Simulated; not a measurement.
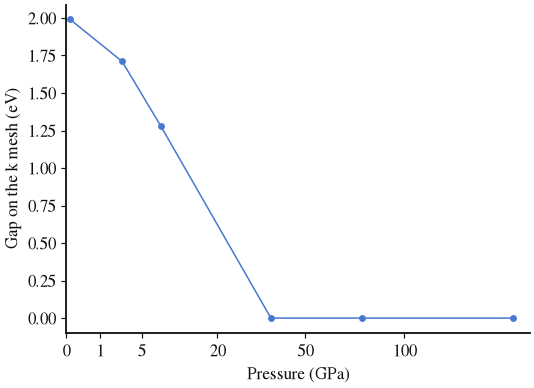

Smallest gap on the k mesh (the pressure axis goes as the square root).

System: CsCl-type TlBr, space group Pm-3m, 2 atoms in the cell; at the first point, cubic a = 4.052 Å, relaxed at zero pressure beforehand. The cell is squeezed uniformly and kept in this structure, whether or not it stays the stable one. Computed with an electronic-structure code: PBE, all-electron LAPW, no spin polarisation, no spin-orbit coupling, 12×12×12 k mesh.

How does the gap change along the series?

The gap falls from 1.99 eV at 0 GPa to 1.28 eV at 8 GPa and closes on the mesh between 8 GPa and 37 GPa.

| pressure | gap (eV) | V/V0 |
| --- | --- | --- |
| 0 GPa | 1.99 | 1.00 |
| 2.7 GPa | 1.71 | 0.90 |
| 8 GPa | 1.28 | 0.80 |
| 37 GPa | none | 0.60 |
| 76 GPa | none | 0.50 |
| 174 GPa | none | 0.40 |

Spin-orbit coupling is left out, which matters for Tl and Br.

Time and hardware: 6 timed runs behind this (inputs of 2 atoms) needed 22 to 44 s of wall time each (median 27 s), on one thread of Arm Neoverse V1. The hosts were shared, and the program was a development build.
